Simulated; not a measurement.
System: GaN, space group Fm-3m (No. 225) (cell built by us, not taken from a database).

Input file:
```
crystal:
  lattice:
    - [0.0, 2.1044, 2.1044]
    - [2.1044, 0.0, 2.1044]
    - [2.1044, 2.1044, 0.0]
  atoms:
    - { symbol: Ga, position: [0.0, 0.0, 0.0] }
    - { symbol: "N", position: [0.5, 0.5, 0.5] }
basis:
  ecutwfc: 420
kpoints:
  mp_grid: { grid: [8, 8, 8] }
hamiltonian:
  xc: hse06
scf:
  occupations: { method: fixed }
output:
  forces: true
  stress: true
  eigenvalues: true
elastic:
  mode: relaxed_ion
  stencil: two_point
```

Launched with:
```bash
dft run input.yaml --threads 4 --pin off --max-ram 12288MiB --backend cpu --events-out ev --progress --plain --runs-dir out
```

How it was computed, with an electronic-structure code: elastic stress-strain coefficients at zero temperature from small strains of the given cell, Voigt order xx yy zz yz xz xy, Cartesian axes of the cell vectors; plane waves with PAW datasets, Γ-centred k mesh. Level: HSE06, no spin polarisation.

wave cutoff 420 eV; k mesh 8×8×8; occupations fixed; ions relaxed; strain amplitude 0.002.

Describe the result: the Young's modulus as a surface whose radius and colour give its value in each direction.

Over all directions E runs from 257 to 538 GPa, a ratio of 2.1. E is 257 GPa along x, y and z alike, and 538 GPa along the body diagonal x + y + z. The Hill averages are K = 250 GPa and G = 165 GPa, Poisson's ratio 0.23; K/G = 1.52.

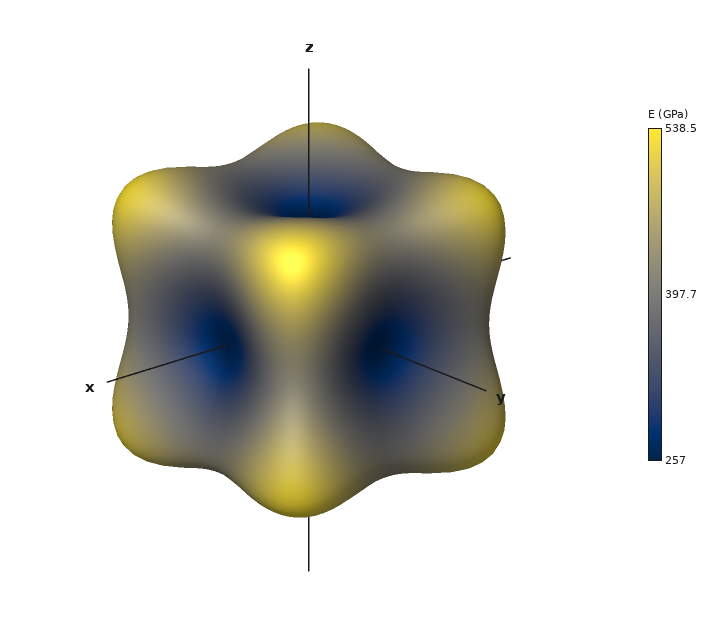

Caveats: coarse k mesh.

Timing: the HSE06 elastic-constant run behind this (2 atoms in its input) took 71 s on 4 threads of Arm Neoverse V1, with a peak memory of 1.4 GiB. The host was shared, and the program was a development build.
